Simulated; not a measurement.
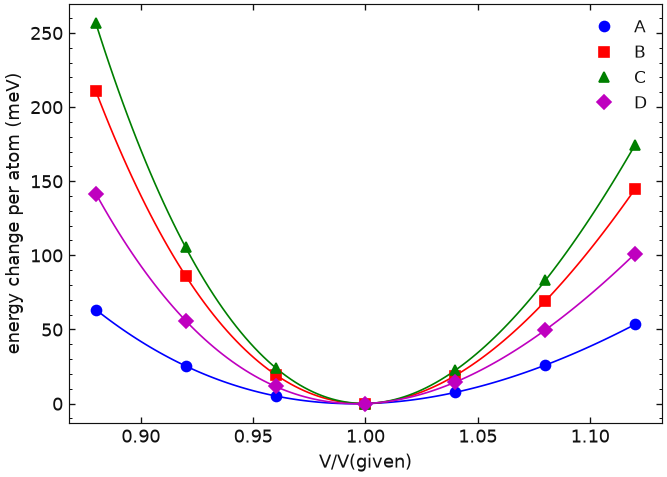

Plotted: energy change per atom against V/V(given), with one curve for each element, for Co, Mo, Sc and W (all in space group P6_3/mmc (No. 194)). The labels are replaced by letters.

How it was computed, with an electronic-structure code: plane-wave DFT, scalar-relativistic PAW made under PBE with cores redone for the functional, no dispersion; the given relaxed cell is scaled uniformly, energy at zero smearing counts from the unscaled cell, pressure at the given Fermi-Dirac smearing is positive in compression. Level: PBE, no spin polarisation.

- wave cutoff: 420 eV
- smearing width: 0.1 eV

Q: Which letter stands for which compound?

A: A: Sc; B: Mo; C: W; D: Co.

Limits of the calculation: held non-magnetic: a magnetic state may lie lower (Co).

Cost: 28 timed runs behind this (PBE equation of state; inputs of 4 atoms) needed 8 to 20 s of wall time each (median 11 s), on one thread of Intel Xeon Platinum 8259CL (Skylake/Cascade Lake). The hosts were shared with other jobs. The program was a development build.
